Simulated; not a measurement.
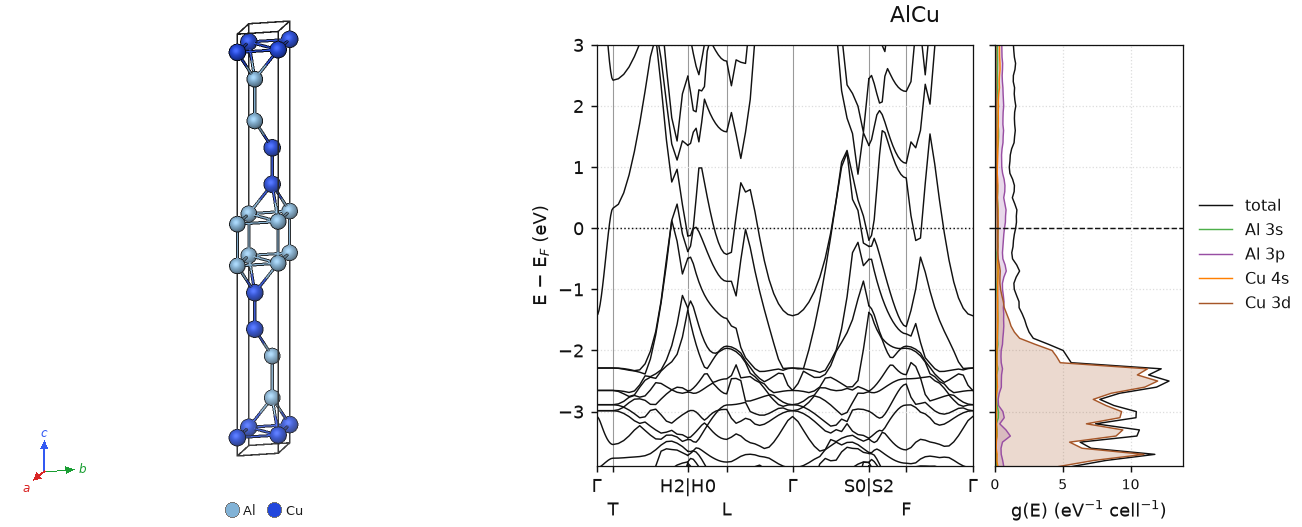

Band structure and density of states of AlCu, space group R-3m (No. 166), 4 atoms in the cell, beside the structure. DFT PBE, scalar-relativistic, plane waves, PAW, no spin polarisation, 18×18×18 k mesh, Gaussian smearing of 0.1 eV. Energies are counted from the Fermi level. The partial curves are projected on Löwdin-orthogonalised atomic shells.

A metal: 3 bands cross the Fermi level along this path. Bands cross the Fermi level on every line of the path. At L the nearest levels lie 0.43 eV below and 1.58 eV above the Fermi level. The density of states at the Fermi level is about 1.5 per eV and cell (mean within 0.25 eV), or 0.37 per atom.

The structure is an invented one, so it need not be a known or stable phase.

Run time: the PBE single point behind this (4 atoms in its input) took 4.6 min of wall time on one thread of Arm Neoverse N1, with a peak memory of 1.4 GiB. The host was shared, and the program was a development build.
